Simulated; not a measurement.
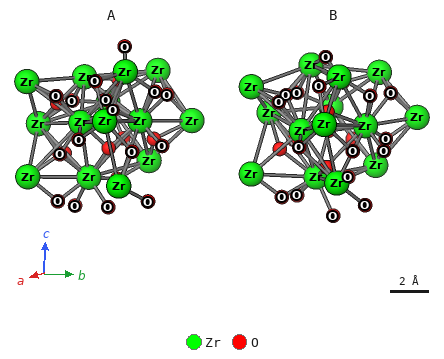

Two geometries of an amorphous cell of composition Zr32O64, drawn at one scale. One is the start of a relaxation, the other its converged end. A ball-and-stick model of the atoms within 5.0 Å of the atom that moves most (axes of the cell of the calculation (origin shifted)), seen slightly off an axis.

Computed with DFT, PBEsol, PAW, plane waves. (plane-wave cutoff 420 eV; k-point mesh 1 × 1 × 1; no spin polarisation; atoms relaxed in a fixed cell; force threshold 0.03 eV/Å; at most 80 steps)

> Which of the two is the end point?

Structure A is the relaxed one. The largest move is that of an O atom, 1.65 Å roughly along +c. Largest moves by element: O 1.65 Å, Zr 1.21 Å. The cell stays as it was. Among the contacts that change: O–Zr 2.161 → 3.961 Å, O–Zr 3.820 → 2.078 Å, O–Zr 2.596 → 4.252 Å, O–Zr 2.139 → 3.617 Å. New near contacts form: O–Zr (3.17 → 2.21 Å), O–Zr (3.82 → 2.08 Å). Near contacts open: O–Zr (2.14 → 3.62 Å), O–Zr (2.16 → 3.96 Å). Bond angles that change, for instance: Zr–O–Zr 124.2° → 153.6°, Zr–O–Zr 122.2° → 94.8°, Zr–O–Zr 122.8° → 100.5°. Over 37 accepted moves (40 points after the start) the energy falls by 133 meV per atom. The largest force component goes from 2.7 to 0.016 eV/Å. The line search rejected the trial steps at points 29, 37 of the run, counted from 0. 1 step only repeated the SCF at the same geometry. The run took about 50 s of wall time on a shared GPU.
